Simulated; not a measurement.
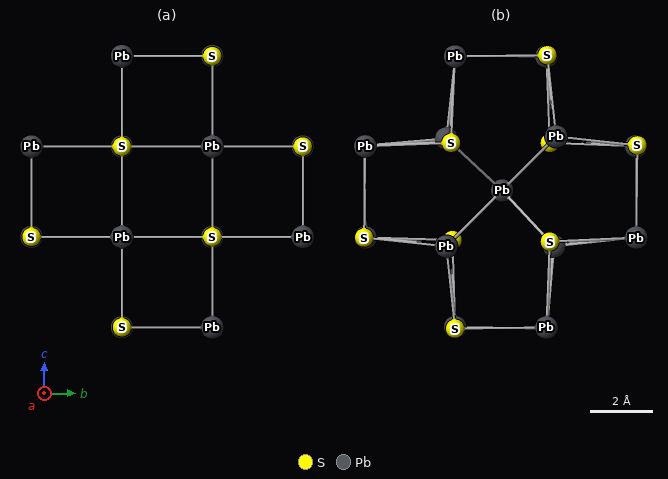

Left: perfect PbS. Right: the same region with one point defect, after relaxing the atoms in a supercell of 64 sites. A ball-and-stick model of the atoms within 5.4 Å of one point, in a slice 4.2 Å thick across the line of sight, seen along the a axis.

These are results of an electronic-structure code, DFT, PBEsol, PAW, plane waves, not measurements. (plane-wave cutoff 420 eV; k-point mesh 1 × 1 × 1; mesh shifted by (0.25, 0.25, 0.25); collinear spin) Fermi-Dirac smearing of 0.01 eV. A uniform background neutralises the charged cell. The axes drawn are those of the host's conventional cell.

**What kind of defect was made?**

An extra lead atom is put between the host's atoms (an interstitial).

The charge state of the cell is +3.

**What does the relaxation do around it?**

The Pb atom starts at a place that has, in the undisturbed host, about 4 Pb at 2.55 to 2.56 Å, 4 S at 2.55 to 2.56 Å around it and ends with 4 S at 2.75 to 2.80 Å, 4 Pb at 3.05 to 3.09 Å. Of the host's atoms, a lead atom moves furthest from its site, by 0.56 Å. The Pb atom itself moves about 0.06 Å from where it was put, the exact value depending on how a shift of the host is counted. The cell ends without a net magnetic moment.

Limits of the set-up: the cell is charged, on a uniform background, and energies carry no finite-size correction.

Timing: the PBEsol relaxation behind this (65 atoms in its input) took 8.5 s of wall time on one NVIDIA GB200 GPU, with 8 threads of Arm Neoverse V2. Command: `dft run in.yaml --threads 8 --pin off --max-ram 118750MiB --runs-dir r --events-out ev --progress --plain --backend cuda --devices 0, --max-vram 170GiB`. The machine was shared, so the time is rough. The program was a development build.
